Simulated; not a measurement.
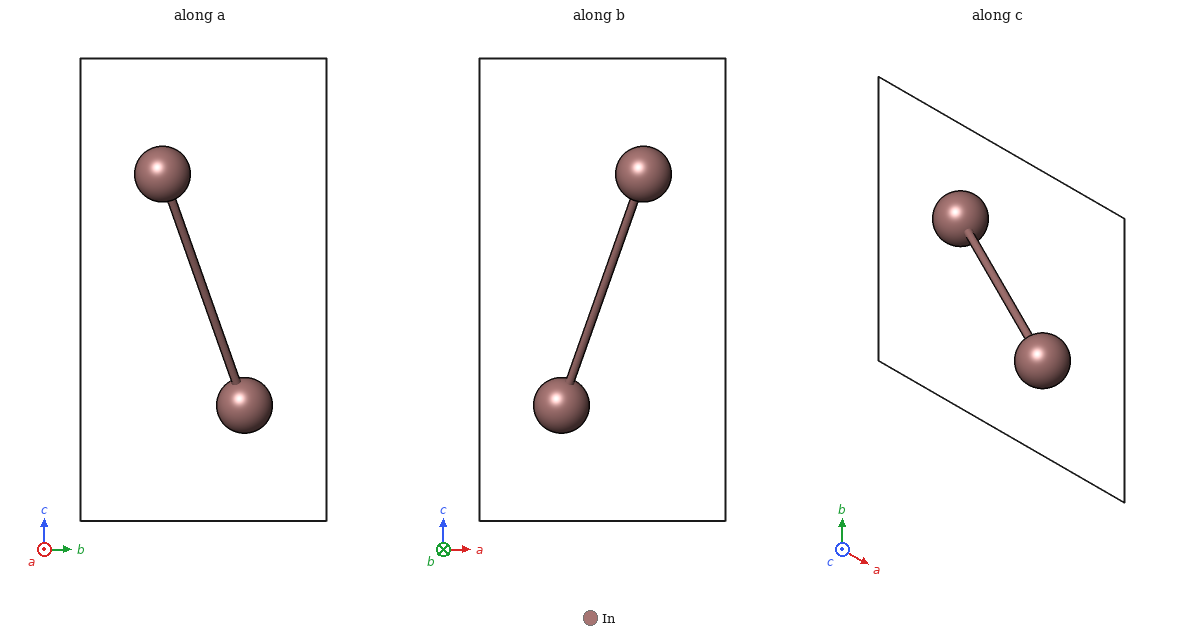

Drawn in the ball-and-stick manner and seen along the a axis, along the b axis and along the c axis. The lines enclose the conventional unit cell; boundary atoms appear with their images.

Lattice parameters: a = 3.273 Å, b = 3.273 Å, c = 5.329 Å, α = 90.00°, β = 90.00°, γ = 120.00°. Put a along x and b in the xy plane.

> Give the structure in the form of a POSCAR file.

```
In
1.0
     3.273    0.000    0.000
    -1.637    2.835    0.000
     0.000    0.000    5.329
In
2
Direct
  0.3333 0.6667 0.2500
  0.6667 0.3333 0.7500
```

Starting structure: a structure type filled with this element by a generator (whether the element takes this form wasn't checked). Earlier steps of the study may have refined or changed the cell and positions. It was the input of a calculation with the program.
